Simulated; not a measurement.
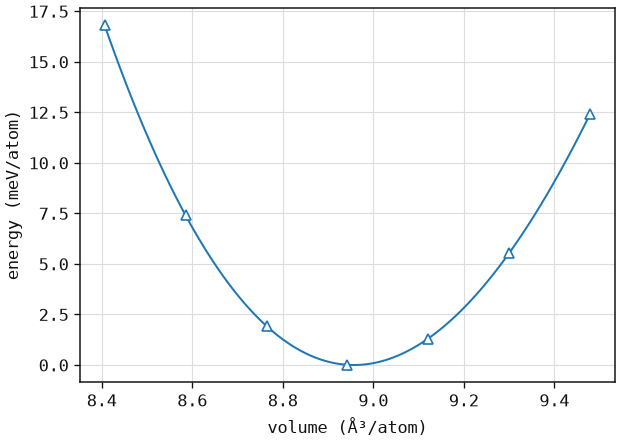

The plot gives the computed energy against volume for MgB₂, space group Fd-3m (No. 227) (cell built by us, not taken from a database).

The given structure:
```xyz
6
Lattice="0.0000 2.9936 2.9936 2.9936 0.0000 2.9936 2.9936 2.9936 0.0000" Properties=species:S:1:pos:R:3 pbc="T T T"
Mg    0.0000    0.0000    0.0000
Mg    1.4968    1.4968    1.4968
B     2.2452    3.7420    2.2452
B     2.2452    2.2452    3.7420
B     3.7420    2.2452    2.2452
B     3.7420    3.7420    3.7420
```

Calculation: plane-wave DFT, no spin polarisation; energies at scaled volumes of the given cell, shape and fractions fixed, counted from the fit's minimum, third-order Birch-Murnaghan fit. Level: PBE.

- k mesh: 8×8×8
- occupations: Fermi–Dirac
- smearing width: 0.05 eV
- potentials: built-in PAW
- wave cutoff: 420 eV
- density cutoff: 1680 eV

From this curve and the settings, what does the calculation give for the pressure at the same points?

The pressure falls from 10.30 GPa at volume 8.4063 Å³/atom to −7.29 GPa at 9.4795 Å³/atom, and changes sign near 8.96 Å³/atom.

```json
{"volume (Å³/atom)": "8.4063", "pressure (GPa)": "10.30"}
{"volume (Å³/atom)": "8.5852", "pressure (GPa)": "6.60"}
{"volume (Å³/atom)": "8.7640", "pressure (GPa)": "3.26"}
{"volume (Å³/atom)": "8.9429", "pressure (GPa)": "0.23"}
{"volume (Å³/atom)": "9.1217", "pressure (GPa)": "-2.53"}
{"volume (Å³/atom)": "9.3006", "pressure (GPa)": "-5.02"}
{"volume (Å³/atom)": "9.4795", "pressure (GPa)": "-7.29"}
```

Time and hardware: the PBE equation of state behind this (6 atoms in its input) took 5 s (wall time) on 2 threads of Intel Xeon Platinum 8559C (Emerald Rapids). The host was shared with other jobs. The program was a development build.
